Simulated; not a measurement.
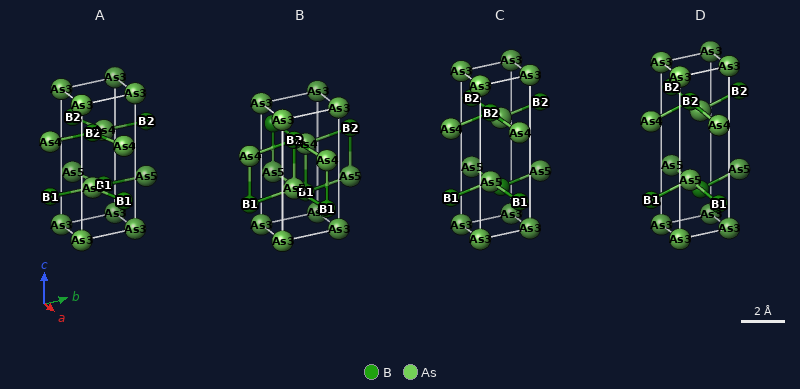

4 geometries from one relaxation of solid B2As3 (built on the A-type sesquioxide_164 type) (coarse preliminary run), in shuffled order. Style: ball-and-stick. Shown: the cell of the calculation, slightly off an axis.

Case: A-type sesquioxide type (P-3m1, No. 164).

Computed with DFT PBE, scalar-relativistic, plane waves, PAW. Set-up: plane-wave cutoff 420 eV; k-point mesh 6 × 6 × 4; occupations gaussian; smearing width 0.1 eV; no spin polarisation; cell and atoms relaxed; force threshold 0.04 eV/Å; at most 70 steps.

Order the frames from highest to lowest energy.

Answer. B, A, C, D. They are steps 0, 3, 6, 16, at +480 meV per atom, +353 meV per atom, +77.0 meV per atom relative to the last. The energy falls by 480 meV per atom in 14 accepted moves (16 points after the start). The largest force component goes from 0.72 to 0.011 eV/Å. Pressure: 0.53 GPa at the start and 0.07 GPa at the end. At 2 points the geometry stayed and the basis and grid were re-selected for the new cell (energy shift of 23.2 meV per atom at most each time). The largest moves relative to the cell, 0.33 Å, are those of B1, B2, As4 and As5. As4 goes along +c. Largest moves by element: As 0.33 Å, B 0.33 Å. The volume changes by +2.8 %, with a = b 3.796 → 3.326 Å (−12.4 %), c 5.905 → 7.906 Å (+33.9 %). Among the contacts that change: B1–As4 2.362 → 3.826 Å, As4–As5 2.781 → 3.527 Å, As3–As3 3.796 → 3.326 Å, B1–As5 2.286 → 2.107 Å. Near contacts open: B1–As4 (2.36 → 3.83 Å), B2–As5 (2.36 → 3.83 Å). Among the angles between lasting bonds that change: B1–As5–B1 112.3° → 104.2°, As5–B1–As5 112.3° → 104.2°. The space group stays P-3m1 (No. 164). Cost: 31 s on 1 thread of Intel(R) Xeon(R) 6975P-C (Granite Rapids), with other jobs on the host, peak memory 0.41 GiB.
